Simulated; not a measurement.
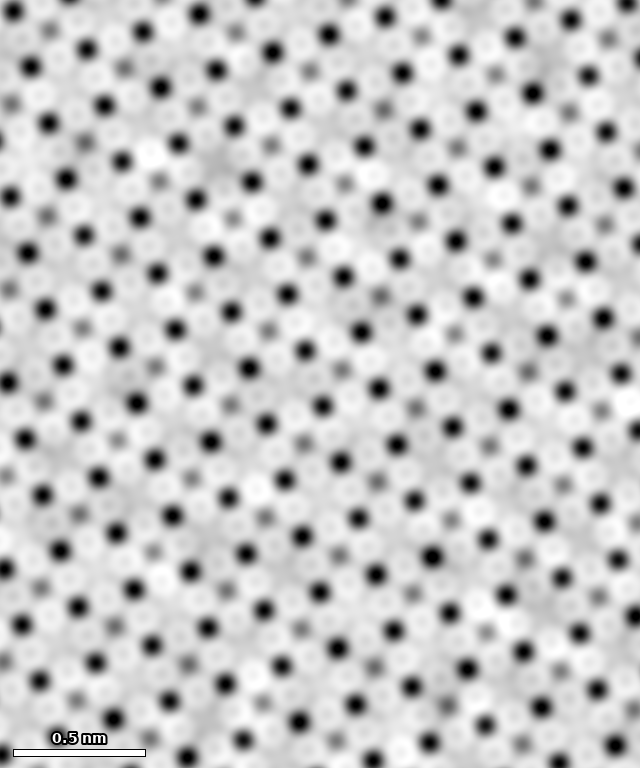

Phase-contrast TEM-like image of Ti$_{2}$O (Pn-3m, No. 224). Simulated in the weak-phase-object approximation with neutral-atom potentials: 200 kV, Cs = 10 µm, defocus −60 Å (negative is underfocus), defocus spread 8 Å, aperture 1.35 1/Å. The speckle of an amorphous layer was added. Structure used: the end point of a relaxation with DFT PBE, scalar-relativistic, plane waves, PAW; the starting structure was generated, so it need not be a known form of this composition.

```xyz
6
Lattice="4.4900 0.0000 0.0000 0.0000 4.4900 0.0000 0.0000 0.0000 4.4900" Properties=species:S:1:pos:R:3 pbc="T T T"
Ti    3.3675    3.3675    3.3675
Ti    1.1225    1.1225    3.3675
Ti    1.1225    3.3675    1.1225
Ti    3.3675    1.1225    1.1225
O     2.2450    2.2450    2.2450
O     0.0000    0.0000    0.0000
```

Along which zone axis is the crystal seen: [001], [211], [221] or [110]? (Directions equivalent by symmetry count as one.)

Answer. [001]. The projected cells are 3.17 × 3.17 Å, 90° for [001]; 2.59 × 3.17 Å, 90° for [211]; 1.06 × 3.17 Å, 90° for [221]; 3.17 × 4.49 Å, 90° for [110], and the image repeats as the [001] one does.

Time and hardware: the PBE cell relaxation behind this (6 atoms in its input) needed 22 s of wall time on one thread (processor not recorded). The program was a development build.
